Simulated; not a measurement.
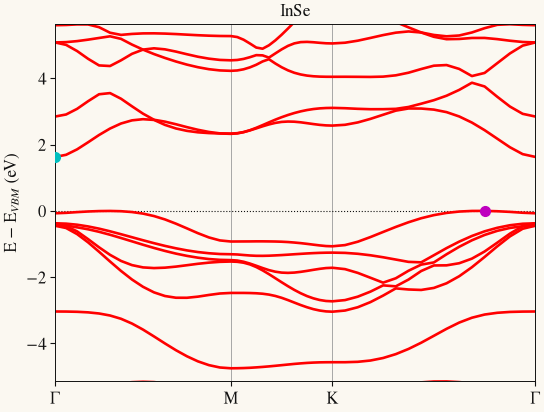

Band structure of InSe (slab), 4 atoms in the cell, M2X2 type. Method: DFT PBE+D3(BJ), scalar-relativistic, plane waves, PAW, no spin polarisation, 12×12×1 k mesh, 420 eV cutoff, Gaussian smearing of 0.02 eV. Energies are counted from the top of the valence band.

The bands leave a gap. The gap along this path is 1.63 eV and indirect, from the valence-band top between K and Γ to the conduction-band bottom at Γ; the smallest direct gap is 1.70 eV, at Γ. The top valence band spans 1.1 eV and the lowest conduction band 1.5 eV. The direct gaps are 3.64 eV at K, 1.70 eV at Γ and 3.25 eV at M.

The PBE+D3(BJ) single point behind this needed 1.9 min of wall time on 2 threads of Intel Xeon Platinum 8259CL (Skylake/Cascade Lake). Shared host; development build.
